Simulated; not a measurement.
System: SnO₂, space group P4_2/mnm (No. 136) (cell built by us, not taken from a database).

The given structure:
```yaml
crystal:
  lattice:
    - [4.82757, 0.00000, 0.00000]
    - [0.00000, 4.82757, 0.00000]
    - [0.00000, 0.00000, 3.23810]
  atoms:
    - { symbol: Sn, position: [0.00000, 0.00000, 0.00000] }
    - { symbol: Sn, position: [0.50000, 0.50000, 0.50000] }
    - { symbol: O, position: [0.30658, 0.30658, 0.00000] }
    - { symbol: O, position: [0.80658, 0.19342, 0.50000] }
    - { symbol: O, position: [0.19342, 0.80658, 0.50000] }
    - { symbol: O, position: [0.69342, 0.69342, 0.00000] }
```

How it was computed, with an electronic-structure code: plane-wave density functional theory, PAW datasets, Gaussian smearing 0.05 eV: elastic constants from the stress of strained cells with relaxed atoms, Voigt order in the Cartesian frame of the cell vectors, engineering shear strains. Level: PBE, no spin polarisation.

- PAW set: soft_2
- wave cutoff: 420 eV
- k mesh: 6×6×10
- symmetry use: detected

Describe the result: the sound velocities against the direction of travel in the xy, xz and yz planes, from the elastic constants and the density.

Along x the longitudinal wave runs at 5.61 km/s and the transverse ones at 5.17 and 3.57 km/s; along y the longitudinal wave runs at 5.61 km/s and the transverse ones at 5.17 and 3.57 km/s; along z the longitudinal wave runs at 7.54 km/s and the transverse ones at 3.57 and 3.57 km/s; along x + y they run at 7.28, 3.57 and 2.28 km/s (density 6.63 g/cm³). Over all directions E runs from 109 to 302 GPa, a ratio of 2.8, a strong anisotropy. E is 109 GPa along x, 109 GPa along y and 283 GPa along z, and 255 GPa along the body diagonal x + y + z. The Hill averages are K = 172 GPa and G = 84 GPa, Poisson's ratio 0.29; K/G = 2.04.

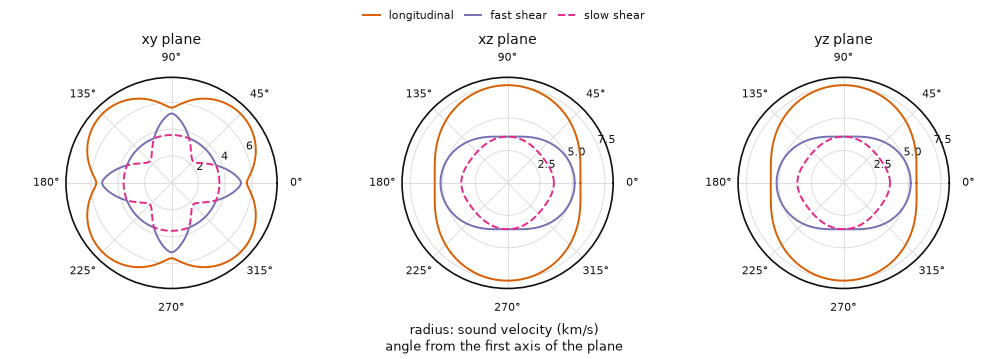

Timing: the PBE elastic-constant run behind this (6 atoms in its input) needed 96 s of wall time on 4 threads of Arm Neoverse V2, with a peak memory of 0.58 GiB. The command was `dft run input.yaml --threads 4 --pin off --max-ram 7168MiB --backend cpu --events-out ev --progress --plain --runs-dir out`. The host was shared with other jobs. The program was a development build.
